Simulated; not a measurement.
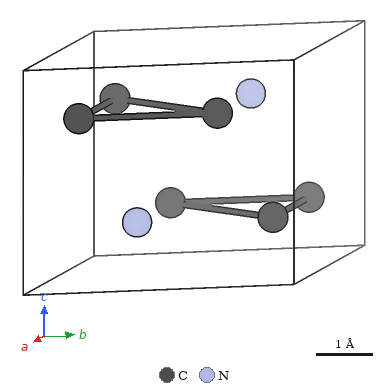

Starting structure of a crystal of C3N (a generated structure, set up in P6_3/mmc) (coarse preliminary run). A ball-and-stick model of the cell of the calculation, seen slightly off an axis.

Level of theory: DFT PBE, scalar-relativistic, plane waves, PAW.

The input:
```yaml
crystal:
  lattice:
    - [5.03628095, 0.0, 0.0]
    - [-2.51814048, 4.36154725, 0.0]
    - [0.0, 0.0, 4.06936998]
  atoms:
    - { symbol: C, position: [0.16279149, 0.32558298, 0.25] }
    - { symbol: C, position: [0.16279149, 0.83720851, 0.25] }
    - { symbol: C, position: [0.67441702, 0.83720851, 0.25] }
    - { symbol: C, position: [0.83720851, 0.67441702, 0.75] }
    - { symbol: C, position: [0.83720851, 0.16279149, 0.75] }
    - { symbol: C, position: [0.32558298, 0.16279149, 0.75] }
    - { symbol: "N", position: [0.33333333, 0.66666667, 0.75] }
    - { symbol: "N", position: [0.66666667, 0.33333333, 0.25] }
basis:
  ecutwfc: 420
kpoints:
  mp_grid: { grid: [6, 6, 4] }
hamiltonian:
  xc: pbe
scf:
  occupations: { method: gaussian, width: 0.1 }
  lower_state_search: "off"
output:
  forces: true
  stress: true
  eigenvalues: true
relax:
  adjacent_minimum: "off"
  f_tol: 0.04
  max_steps: 70
  cell: { stress_tol: 0.4 }
```

Launched with:
```bash
dft run input.yaml --threads 1 --pin off --max-ram 2560MiB --backend cpu --events-out ev --progress --plain --runs-dir out
```

What does the optimiser find from here?

Answer. The energy falls by 862 meV per atom in 8 accepted moves (10 points after the start). The largest force component goes from 0.32 to 0.014 eV/Å. Pressure: −30.19 GPa at the start and −0.08 GPa at the end. The line search rejected the trial step at point 4 of the run, counted from 0. At 1 point the geometry stayed and the basis and grid were re-selected for the new cell (energy shift of 3.1 meV per atom at most each time). The largest moves relative to the cell, 0.39 Å, are those of C1, C2, C3, C4, C5 and C6. C6 goes along [−2 −1 0]. N stays in place. The volume changes by −29.5 %, with a = b 5.036 → 4.821 Å (−4.3 %), c 4.069 → 3.129 Å (−23.1 %). Some distances before and after: C1–C2 2.460 → 1.683 Å, C1–C5 2.481 → 1.842 Å, C1–C2 (another image) 2.577 → 3.138 Å. New near contacts form, among them: C1–C5 (2.48 → 1.84 Å), C1–C6 (2.48 → 1.84 Å), C2–C4 (2.48 → 1.84 Å), C2–C6 (2.48 → 1.84 Å). The space group stays P6_3/mmc (No. 194). Cost: 34 s on 1 thread of Arm Neoverse V1 (shared host), peak memory 0.35 GiB.

The structure at the end:

```
C N
1.0
     4.82080    0.00000    0.00000
    -2.41040    4.17493    0.00000
     0.00000    0.00000    3.12897
C N
6 2
Direct
  0.11635 0.23270 0.25000
  0.11635 0.88365 0.25000
  0.76730 0.88365 0.25000
  0.88365 0.76730 0.75000
  0.88365 0.11635 0.75000
  0.23270 0.11635 0.75000
  0.33333 0.66667 0.75000
  0.66667 0.33333 0.25000
```

The end point in the same view:

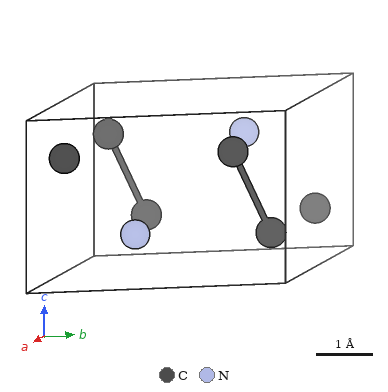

Limits of the set-up: the k-point mesh may be coarse for a cell with partly filled bands; without a dispersion correction the spacing of layers or molecules that only dispersion holds together is unreliable.
